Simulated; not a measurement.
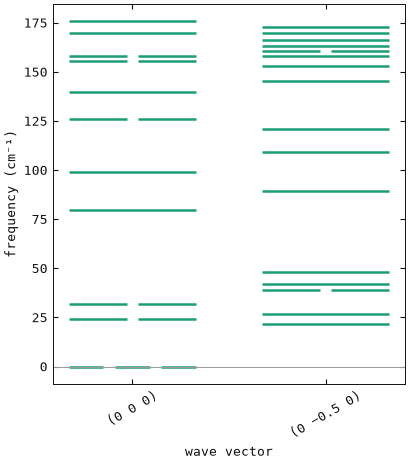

The picture above shows the phonon frequencies at several wave vectors (in fractions of the reciprocal vectors of the given cell). Imaginary frequencies are drawn as negative.

Computed with an electronic-structure code: harmonic phonon frequencies at the irreducible points of a q mesh with atoms at rest in the given cell, q in fractions of the reciprocal cell vectors, no long-range term at q = 0, imaginary frequencies are negative, the first points where there are many; plane waves with PAW datasets. Level: PBE, no spin polarisation.

For which of these solids was it computed?
A. CaF₂, Fm-3m (No. 225), 13.9 Å³/atom
B. Cd₃Se₂S, P3m1 (No. 156), 28.5 Å³/atom
C. Cd₂HgSe₃, P3m1 (No. 156), 30.1 Å³/atom

C, Cd₂HgSe₃: modes from 0.0 to 175.9 cm⁻¹. The others give: Cd₃Se₂S, modes from 0.0 to 254.6 cm⁻¹; CaF₂, modes from 0.0 to 377.0 cm⁻¹.

For Cd₂HgSe₃, limits of the calculation: levels loosely converged; metal sensitive to the k mesh; vibrations at or below zero.

For Cd₃Se₂S, limits of the calculation: response not fully shown to be converged on the k mesh; vibrations at or below zero.

Time and hardware: 3 timed runs behind this (PBE phonon) took 97 s to 31 min of wall time each, on 1 to 4 threads of various Arm Neoverse and Intel Xeon processors. Launch command of the longest: `dft run input.yaml --threads 4 --pin off --max-ram 8192MiB --backend cpu --events-out ev --progress --plain --runs-dir out`. The hosts were shared, and the program was a development build.
